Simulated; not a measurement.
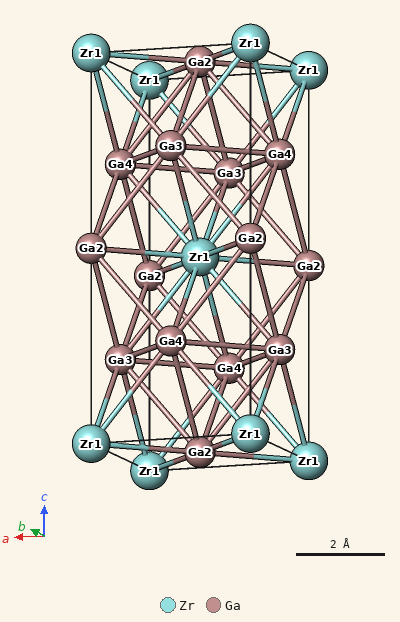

**Figure 1.** The structure as given in the input (ball-and-stick view of the cell 2 times as large as that of the calculation, set on its symmetry axes, seen at an oblique angle; atoms are numbered from 1 in the order of the input). Near neighbours in the crystal (not all of them lie inside the picture): Zr has 12 Ga at 2.73 to 2.97 Å; Ga has 8 Ga at 2.73 to 2.97 Å and 4 Zr at 2.73 to 2.97 Å.

**Two runs on ZrGa3**

System: ZrGa3 (I4/mmm, 4 atoms in the cell).
Method of run 1: DFT, PBEsol, plane waves, PAW, Ueff = 8 eV on Zr d, no spin polarisation.

Text and figures count atoms from 1; the logs count them from 0 in places.

### The input, run 1
```yaml
crystal:
  lattice:
    - [-1.9317955445, 1.9317955445, 4.5144595964]
    - [1.9317955445, -1.9317955445, 4.5144595964]
    - [1.9317955445, 1.9317955445, -4.5144595964]
  atoms:
    - { symbol: Zr, position: [0.0, 0.0, 0.0] }
    - { symbol: Ga, position: [0.5, 0.5, 0.0] }
    - { symbol: Ga, position: [0.75, 0.25, 0.5] }
    - { symbol: Ga, position: [0.25, 0.75, 0.5] }
kpoints:
  mp_grid: { grid: [13, 13, 13] }
scf:
  occupations: { method: fermi_dirac, width: 0.05 }
  mixing: { preconditioner: resta }
hamiltonian:
  xc: pbesol
  pseudopotentials: { kind: paw }
  hubbard: { sites: [{ species: Zr, l: d, u_eff: 8.0 }], double_counting: fll }
output:
  forces: true
  stress: true
  eigenvalues: true
  populations: true
```

Command:
```bash
dft run input.yaml --threads 1 --pin off --max-ram 3072MiB --backend cpu --events-out ev --progress --plain --runs-dir out
```

Hardware: 1 thread of Intel Xeon @ 2.50GHz (Skylake/Cascade Lake), 32 GiB of memory available, shared host.

### Output, shortened to warnings, some set-up lines, iterations and results (run 1)
```
Basis set: ecut = 420 eV, 1331 PW (Γ), exchange–correlation on 72×72×72 points (8 copies of the dense FFT grid, shifted against one another)
Symmetry: 16 space group operations
k-points: 196 of 2197
Initial density: superposition of atomic densities (chi_scale 0.1, normalization cell, long waves kept (reshape's long-wave potential 0.00 eV rms))
[...]
SCF iter   1: F=—  HF=-15351.907375 eV  |F-HF|=—  |Δ(HF+E_count)|=         —  Δρ=4.52e-2  dr2=1.37e0  ethr=2.68e-3  ⟨swp⟩=1.0  Hψ=31709  notcnv=0
SCF iter   2: F=—  HF=-15351.665864 eV  |F-HF|=—  |Δ(HF+E_count)|=   2.42e-1  Δρ=1.92e-2  dr2=1.12e-1  ethr=2.68e-3  ⟨swp⟩=2.5  Hψ=11659  notcnv=0  defer=1
SCF iter   3: F=—  HF=-15351.747355 eV  |F-HF|=—  |Δ(HF+E_count)|=   8.15e-2  Δρ=8.18e-3  dr2=3.73e-2  ethr=2.21e-4  ⟨swp⟩=2.1  Hψ=12595  notcnv=0  defer=79
SCF iter   4: F=—  HF=-15351.846548 eV  |F-HF|=—  |Δ(HF+E_count)|=   9.92e-2  Δρ=5.62e-3  dr2=3.54e-2  ethr=7.32e-5  ⟨swp⟩=3.0  Hψ=13017  notcnv=0  defer=88
SCF iter   5: F=—  HF=-15351.848655 eV  |F-HF|=—  |Δ(HF+E_count)|=   2.11e-3  Δρ=4.06e-3  dr2=2.06e-2  ethr=6.94e-5  ⟨swp⟩=2.2  Hψ=12153  notcnv=0  defer=97
[... 6 lines ...]
SCF iter  12: F=—  HF=-15351.878036 eV  |F-HF|=—  |Δ(HF+E_count)|=   2.16e-5  Δρ=5.21e-5  dr2=1.70e-6  ethr=7.24e-9  ⟨swp⟩=2.5  Hψ=11186  notcnv=0  defer=98
SCF iter  13: F=—  HF=-15351.878041 eV  |F-HF|=—  |Δ(HF+E_count)|=   5.39e-6  Δρ=2.79e-5  dr2=7.02e-7  ethr=3.33e-9  ⟨swp⟩=2.2  Hψ=11052  notcnv=0  defer=98
SCF iter  14: F=—  HF=-15351.878042 eV  |F-HF|=—  |Δ(HF+E_count)|=   6.30e-7  Δρ=2.70e-5  dr2=1.67e-6  ethr=1.38e-9  ⟨swp⟩=2.0  Hψ=11033  notcnv=0  defer=98
SCF iter  15: F=-15351.878041 eV  HF=-15351.878041 eV  |F-HF|=7.89e-9  |Δ(HF+E_count)|=   3.96e-7  Δρ=3.72e-6  dr2=1.13e-8  ethr=1.96e-10  ⟨swp⟩=5.5  Hψ=29179  notcnv=0
SCF 1 converged in 15 iterations: F = -15351.878041 eV  dr2 = 1.13e-8
SCF converged after 15 iterations
Free energy (F): -15351.878041 eV
Harris-Foulkes:  -15351.878041 eV  (|F-HF|=7.89e-9)
Internal energy: -15351.870072 eV  (E = F + TS)
E sigma→0 (E₀):  -15351.874057 eV
Entropy (-TS):   -0.007969 eV (-1.992 meV/atom)
Fermi energy:    13.628460 eV
--- Per-component energies (eV) ---
  E_band       = -69.994185
  E_kinetic    = 684.902311
  E_local      = -5590.074335  (includes V_loc(G=0)·N_el)
  E_nonlocal   = 1351.341433
  E_hartree    = 2575.931887
  E_xc         = -371.270895
  E_vxc        = -371.202131  (∫ρ·V_xc dr)
  E_hubbard    = 7.873930  (on-site DFT+U / exact-exchange correction)
  E_vhub       = 3.690838  (the Hubbard potential's part of the band-sum identity)
  E_paw        = -8739.836430  (= ΣΔE_a)
  E_vpaw       = -1300.513464  (= ΣTr[D̂ρ^β])
  E_aug_tail   = -0.000331  (compensation charges beyond the density's cutoff)
  E_ewald      = -5273.492295
  E_core_change = 2.754654  (= ΣΔE_core)
  E_smearing   = -0.007969  (= −TS)
  E_closure    = 0.000000  (closes the sum)
  Σ components = -15351.878041   (vs F -15351.878041, Δ=0.00e0)
--- Forces (eV/Å), atoms counted from 1 ---
  atom   1  Zr    -0.00000000     0.00000000    -0.00000000
  atom   2  Ga    -0.00000000     0.00000000     0.00000000
  atom   3  Ga     0.00000000     0.00000000     0.00000000
  atom   4  Ga    -0.00000000     0.00000000     0.00000000
  max |Σ_I F_I| component: 1.39e-17 eV/Å
--- Stress (GPa, compression-positive) ---
        5.438756      -0.000000       0.000000
       -0.000000       5.438756       0.000000
        0.000000       0.000000       8.640811
  P = ⅓ Tr σ = 6.5061 GPa (65.061 kbar)
Occupation matrices written to [file]
--- Löwdin populations: 4 sites ---
  site symbol       q [e]
     0     Zr     11.2639
     1     Ga     13.2562
     2     Ga     13.2029
     3     Ga     13.2029
  spilling = 0.001456 (of n_electrons = 51.000000)
```

For run 2 the input was changed thus:
```diff
-  mixing: { preconditioner: resta }
-  hubbard: { sites: [{ species: Zr, l: d, u_eff: 8.0 }], double_counting: fll }
```

How does run 2 compare with run 1?

The total energies belong to different models, so their difference says nothing on which is more stable or more accurate. The pressure goes from 6.51 to 0.00 GPa. The SCF takes 6 iterations against 15. On the same kind of shared host run 2 took about 0.47 times as long. The two runs start from different initial densities, which also moves the count.

### Output, shortened to warnings, some set-up lines, iterations and results (run 2)
```
Basis set: ecut = 420 eV, 1331 PW (Γ), exchange–correlation on 72×72×72 points (8 copies of the dense FFT grid, shifted against one another)
Symmetry: 16 space group operations
k-points: 196 of 2197
Initial density: superposition of atomic densities (neutral atoms: chi_scale 0, normalization atom), corrected by the library's trained network
[...]
SCF iter   1: F=—  HF=-15360.406803 eV  |F-HF|=—  |Δ(HF+E_count)|=         —  Δρ=3.79e-3  dr2=7.91e-3  ethr=1.77e-3  ⟨swp⟩=5.8  Hψ=26145  notcnv=0
SCF iter   2: F=—  HF=-15360.404467 eV  |F-HF|=—  |Δ(HF+E_count)|=   2.34e-3  Δρ=1.72e-3  dr2=1.97e-3  ethr=1.55e-5  ⟨swp⟩=2.0  Hψ=10976  notcnv=0  defer=4
SCF iter   3: F=—  HF=-15360.404065 eV  |F-HF|=—  |Δ(HF+E_count)|=   4.02e-4  Δρ=8.88e-4  dr2=5.26e-4  ethr=3.86e-6  ⟨swp⟩=3.0  Hψ=11025  notcnv=0  defer=4
SCF iter   4: F=—  HF=-15360.403932 eV  |F-HF|=—  |Δ(HF+E_count)|=   1.33e-4  Δρ=2.86e-4  dr2=9.43e-5  ethr=1.03e-6  ⟨swp⟩=2.3  Hψ=9986  notcnv=0  defer=4
SCF iter   5: F=—  HF=-15360.403911 eV  |F-HF|=—  |Δ(HF+E_count)|=   2.05e-5  Δρ=4.31e-5  dr2=1.40e-6  ethr=1.85e-7  ⟨swp⟩=2.0  Hψ=7175  notcnv=0  defer=4
SCF iter   6: F=-15360.403911 eV  HF=-15360.403911 eV  |F-HF|=1.65e-8  |Δ(HF+E_count)|=   1.35e-7  Δρ=7.67e-6  dr2=4.23e-8  ethr=1.96e-10  ⟨swp⟩=5.5  Hψ=28671  notcnv=0
SCF 1 converged in 6 iterations: F = -15360.403911 eV  dr2 = 4.23e-8
SCF converged after 6 iterations
Free energy (F): -15360.403911 eV
Harris-Foulkes:  -15360.403911 eV  (|F-HF|=1.65e-8)
Internal energy: -15360.394437 eV  (E = F + TS)
E sigma→0 (E₀):  -15360.399174 eV
Entropy (-TS):   -0.009474 eV (-2.369 meV/atom)
Fermi energy:    13.014736 eV
--- Per-component energies (eV) ---
  E_band       = -76.153897
  E_kinetic    = 684.997067
  E_local      = -5591.402591  (includes V_loc(G=0)·N_el)
  E_nonlocal   = 1353.967344
  E_hartree    = 2575.601949
  E_xc         = -370.373927
  E_vxc        = -370.188897  (∫ρ·V_xc dr)
  E_paw        = -8742.446306  (= ΣΔE_a)
  E_vpaw       = -1304.723320  (= ΣTr[D̂ρ^β])
  E_aug_tail   = -0.000331  (compensation charges beyond the density's cutoff)
  E_ewald      = -5273.492295
  E_core_change = 2.754654  (= ΣΔE_core)
  E_smearing   = -0.009474  (= −TS)
  E_closure    = 0.000000  (closes the sum)
  Σ components = -15360.403911   (vs F -15360.403911, Δ=0.00e0)
--- Forces (eV/Å), atoms counted from 1 ---
  atom   1  Zr    -0.00000000     0.00000000     0.00000000
  atom   2  Ga    -0.00000000     0.00000000     0.00000000
  atom   3  Ga    -0.00000000    -0.00000000     0.00000000
  atom   4  Ga     0.00000000    -0.00000000     0.00000000
  max |Σ_I F_I| component: 2.08e-17 eV/Å
--- Stress (GPa, compression-positive) ---
       -0.003291       0.000000       0.000000
        0.000000      -0.003291       0.000000
        0.000000       0.000000       0.006901
  P = ⅓ Tr σ = 0.0001 GPa (0.001 kbar)
--- Löwdin populations: 4 sites ---
  site symbol       q [e]
     0     Zr     11.6011
     1     Ga     13.1026
     2     Ga     13.1119
     3     Ga     13.1119
  spilling = 0.001421 (of n_electrons = 51.000000)
```

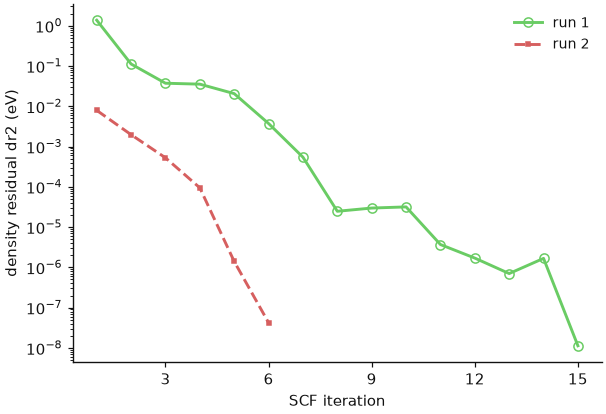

**Figure 2.** Convergence of the two runs: density residual dr2 against the SCF iteration. Run 1 takes 15 iterations in all, and run 2 takes 6.

### The two runs side by side

| quantity | run 1 | run 2 |
| --- | --- | --- |
| outcome | converged | converged |
| free energy per atom (eV) | −3837.9695 | −3840.1010 |
| energy per atom, smearing taken to zero (eV) | −3837.9685 | −3840.0998 |
| pressure (GPa) | 6.51 | 0.00 |
| largest force (eV/Å) | 0.000 | 0.000 |
| SCF iterations | 15 | 6 |
| irreducible k-points | 196 | 196 |
| plane waves at Γ | 1331 | 1331 |
| wall time (shared host) | 86 s | 41 s |

For run 1: The cell is under a pressure of 6.5 GPa at this level, so it is not at its volume of zero pressure.
